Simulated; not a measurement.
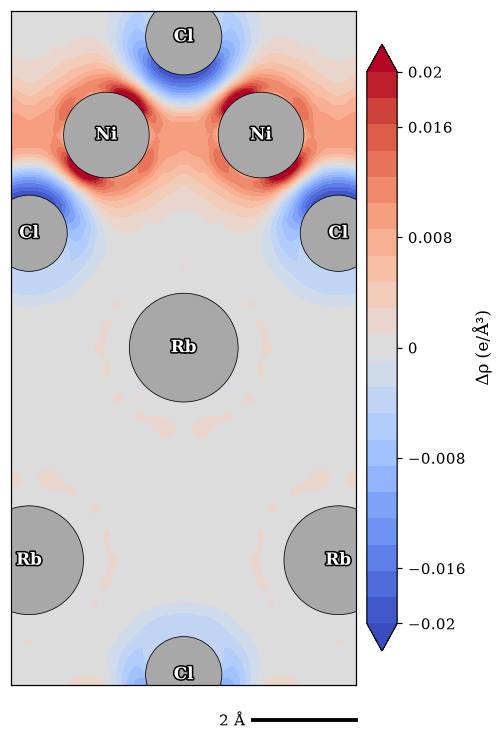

RbNiCl3. Difference of the valence pseudo-densities of two functionals at the same geometry, on the (110) plane of the calculation cell: one of PBE and r2SCAN less the other.

Both computed with an electronic-structure code (plane waves, PAW), on the same k-point mesh. Grey discs cover the atomic cores.

Which was subtracted from which, and what does the map show?

It is PBE less r2SCAN. Against r2SCAN, PBE gives more density around Ni (+0.014 e/Å³ on average at 1.0 Å from the nucleus) and less density around Cl (−0.007 e/Å³ on average at 0.9 Å from the nucleus).

Cost: of two timed runs behind this (inputs of 10 atoms), the shorter took 6.4 min of wall time and the longer 13 min, on one thread of Arm Neoverse V1. The hosts were shared with other jobs. The program was a development build.
